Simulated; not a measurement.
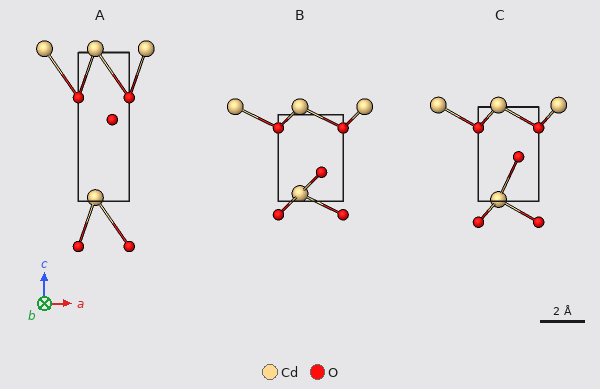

3 geometries from one relaxation of a crystal of CdO2 (a generated structure, set up in P3m1) (coarse preliminary run), in shuffled order. A ball-and-stick model of the cell of the calculation, seen along the b axis.

These are results of an electronic-structure code, DFT PBE, scalar-relativistic, plane waves, PAW, not measurements. Set-up: plane-wave cutoff 420 eV; k-point mesh 6 × 6 × 4; occupations gaussian; smearing width 0.1 eV; collinear spin; cell and atoms relaxed; force threshold 0.04 eV/Å; at most 70 steps.

Order the frames from highest to lowest energy.

Answer. A, C, B. They are steps 0, 8, 22, at +3.850 eV per cell of the calculation, +1.442 eV per cell of the calculation relative to the last. After 19 accepted moves (22 points after the start) the energy has fallen by 3.850 eV per cell of the calculation. Largest force component: 0.78 eV/Å at the start, 0.011 eV/Å at the end. The pressure goes from 10.51 to 0.29 GPa. At 3 points the geometry stayed and the basis and grid were re-selected for the new cell (energy shift of 0.284 eV per cell of the calculation at most each time). An O atom moves most relative to the cell: 0.86 Å along −c. Largest moves by element: O 0.86 Å, Cd 0.26 Å. The volume changes by −5.6 %, with a = b 2.727 → 3.469 Å (+27.2 %), c 6.915 → 4.033 Å (−41.7 %). Some distances before and after: Cd–O 3.949 → 2.233 Å, Cd–Cd 2.727 → 3.469 Å, Cd–O 2.764 → 2.233 Å. New bonds form, among them: Cd–O (3.95 → 2.23 Å). The space group (tolerance 0.01 Å) goes from P3m1 (No. 156) to P-3m1 (No. 164). Cost: 2.3 min on 1 thread of AMD EPYC (Zen 3), on a shared host, peak memory 0.37 GiB.

Limits of the set-up: the k-point mesh is coarse for a cell with partly filled bands; layers or molecules are held without a dispersion correction, so any spacing between them is unreliable.
